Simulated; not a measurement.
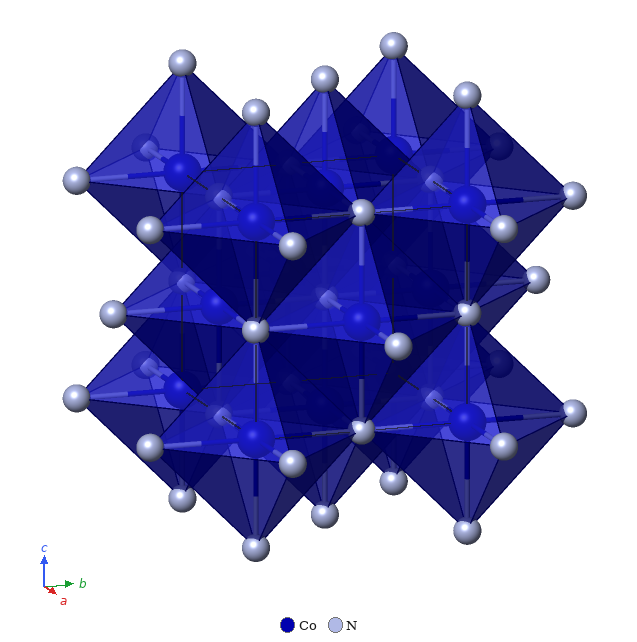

Structure drawing (polyhedral), viewed slightly off an axis. Thin lines show the conventional unit cell, with boundary atoms drawn in all their periodic places. A few atoms beyond the faces are included. Cell: a = 4.14 Å, b = 4.14 Å, c = 4.14 Å, α = 90.00°, β = 90.00°, γ = 90.00°.

The structure is a generated cell, made by putting these elements into a known structure type (the compound may or may not exist in this form); no relaxation was done. The program was used for an electronic-structure calculation on it.

> Describe the arrangement of the atoms.

Its composition is CoN. Its lattice is face-centred cubic, its space group Fm-3m (No. 225). Prototype: rock salt (NaCl type). Atoms per cell: 8 (4 Co, 4 N). The polyhedra are CoN6 octahedra; they share corners and edges. Co is linked to six N in an octahedral arrangement at about 2.1 Å. The neighbours of N are six Co in an octahedral arrangement at about 2.1 Å.

Run with an electronic-structure code, DFT, PAW plane waves, PBE+U and these settings: a cutoff energy of 420 eV, k-points about 0.36 Å⁻¹ apart, Fermi-Dirac smearing of 0.1 eV, U_eff = 2.63 eV on Co d, collinear spins.

> Which atoms carry magnetic moments in this run, and how do they order?

The state reached is ferromagnetic. Sizes: Co 2.0 μB; net moment 4.0 μB in the run's cell of 4 atoms.

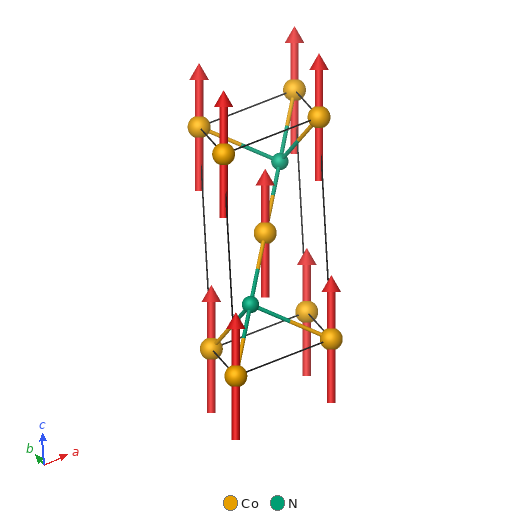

Site moments above 0.25 μB as arrows, small induced ones on non-metal atoms left out (red along the largest or up, blue against, purple across). The run's cell of 4 atoms is drawn in a reduced setting, so axes and origin can differ from the first picture.

> Is it conducting or gapped at this level?

A metal: bands cross the Fermi level.

> How charged are the atoms, by the Bader scheme?

Co +1.21 e; N -1.21 e.

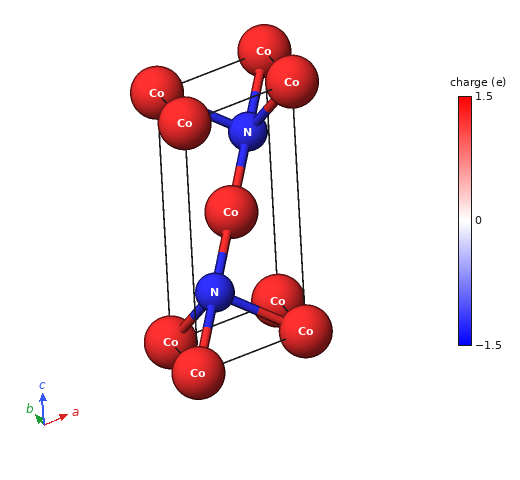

The atoms coloured by those charges. The run's cell of 4 atoms is drawn in a reduced setting, so axes and origin can differ from the first picture.

> Does this geometry sit at a stationary point of the energy?

No. The largest force is 0.07 eV/Å, on N. The pressure is 2.4 GPa, so the cell would expand. The stress isn't hydrostatic: its largest component is 3.5 GPa in size.

Time and hardware: the run behind this (4 atoms in its input) took 2.7 min of wall time on one thread (processor not recorded). The program was a development build.
